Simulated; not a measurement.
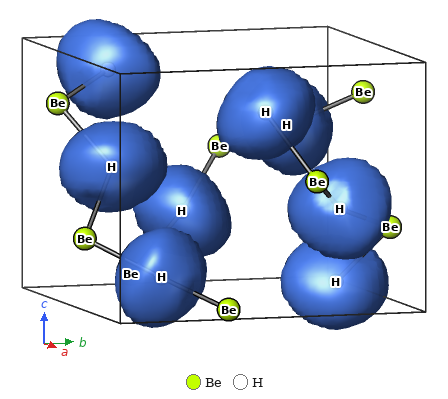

Figure 1: BeH2. Isosurface of the electron localisation function at 0.9 (blue), seen slightly off an axis. Only the valence region is drawn (cores and ρ < 0.01 e/Å³ removed). Sticks mark near contacts.

Space group P4₁; a structure generated by program, which may or may not match a known phase.

These are results of an electronic-structure code, DFT PBE, scalar-relativistic, plane waves, PAW, not measurements.

Question: Where are the electrons localised?

Answer: The ELF exceeds this value in eight regions around hydrogen nuclei, counted in one cell of 12 atoms. Regions shared between cells count once. Along the contacts the grid gives the following. Be–H (1.42 Å): the ELF climbs to about 1 towards the hydrogen.

Question: Does the calculation make it a metal, or give it a gap?

Answer: It is gapped, with a Kohn–Sham gap of 6.0 eV on the k-point mesh (the band edges may lie off the mesh, which would make the gap smaller).

Time and hardware: the PBE cell relaxation behind this (12 atoms in its input) needed 12 s of wall time on one thread of Intel Xeon Platinum 8488C (Sapphire Rapids), with a peak memory of 0.44 GiB. The host was shared, and the program was a development build.
